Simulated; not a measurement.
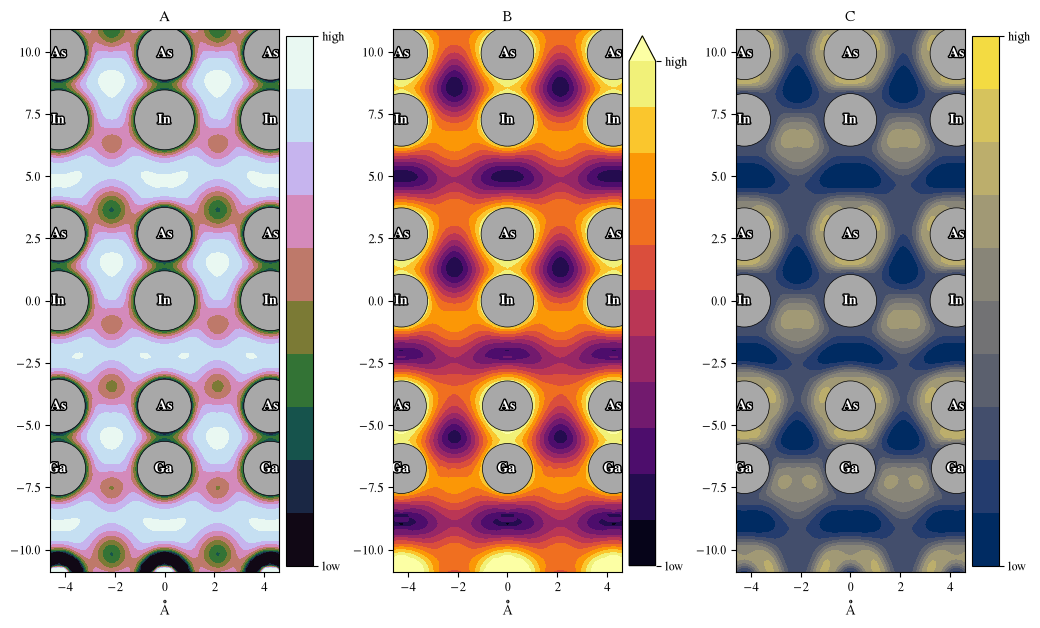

In2GaAs3: 3 fields on the (100) plane of the conventional cell, with unlabelled colour scales. Grey discs cover the atomic cores.

Space group P3m1; a structure generated by program, which may or may not match a known phase.

These are results of DFT PBE, scalar-relativistic, plane waves, PAW, not measurements.

### The panels show electron localisation function, electrostatic potential energy of an electron and valence pseudo-density in some order. Assign them.

Panel A: electrostatic potential energy of an electron (low next to the atoms, rising into the space between them). Panel B: valence pseudo-density. Panel C: electron localisation function. From the grid: Ga–As (2.51 Å): the density is about 0.46 e/Å³ at the midpoint, with its minimum of 0.4 e/Å³ about 1.1 Å from Ga; the ELF peaks at about 0.80 between the atoms. In–As (2.67 Å): ρ is about 0.38 e/Å³ halfway; the ELF peaks at about 0.75 between the atoms.

Run time: the PBE single point behind this (12 atoms in its input) took 2.3 min of wall time on 4 threads of Intel Xeon Platinum 8375C (Ice Lake), with a peak memory of 2.8 GiB. The host was shared, and the program was a development build.
